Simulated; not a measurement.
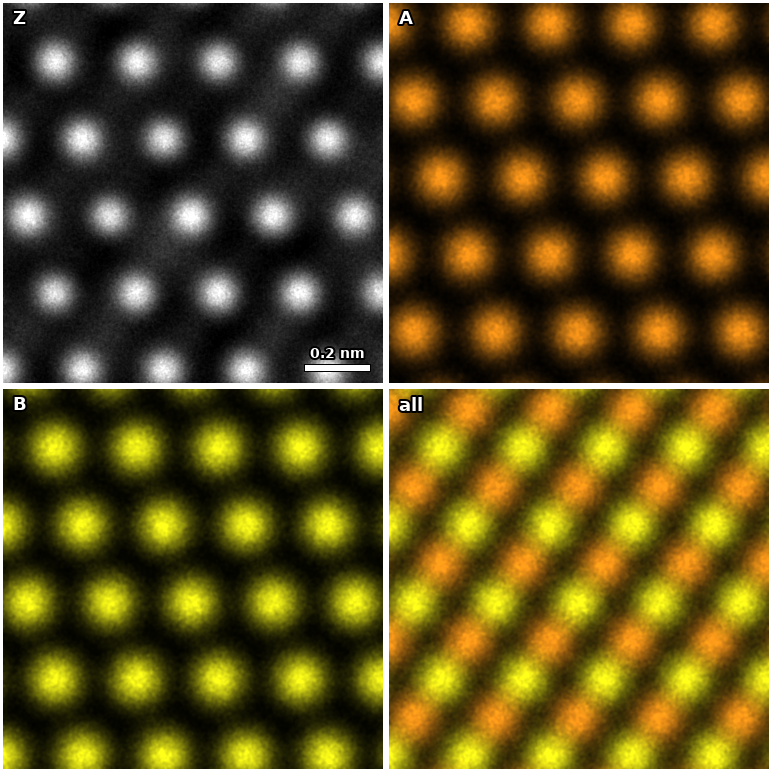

GaN (Fm-3m, No. 225) along [110]. Panel Z: Simulation: incoherent imaging, intensity Z^1.8 per atom, probe width 0.98 Å, thin sample. Shot noise and the speckle of an amorphous layer were added. The other panels are simulated element maps (the number of atoms of one element along the beam, blurred by 1.3 Å, with counting noise; each on its own scale, no channelling); the last overlays them. Structure: coordinates from a relaxation with DFT, r2SCAN, plane waves, PAW; the starting structure was generated, so it need not be a known form of this composition.

Space group Fm-3m (No. 225). a = 4.217 Å, b = 4.217 Å, c = 4.217 Å, α = 90.00°, β = 90.00°, γ = 90.00°
| atom | site | symmetry | x | y | z |
| --- | --- | --- | --- | --- | --- |
| Ga | 4a | m-3m | 0.0000 | 0.0000 | 0.0000 |
| N | 4b | m-3m | 0.5000 | 0.0000 | 0.0000 |

### Which element does each lettered map show?

A: N, B: Ga. The projected cell (2.58 × 2.58 Å, 109°) holds 2 columns: 1 of Ga and 1 of N. No column is shared by two of the mapped elements.

The r2SCAN relaxation behind this (2 atoms in its input) took 8.7 s (wall time) on 2 threads (processor not recorded). The program was a development build.
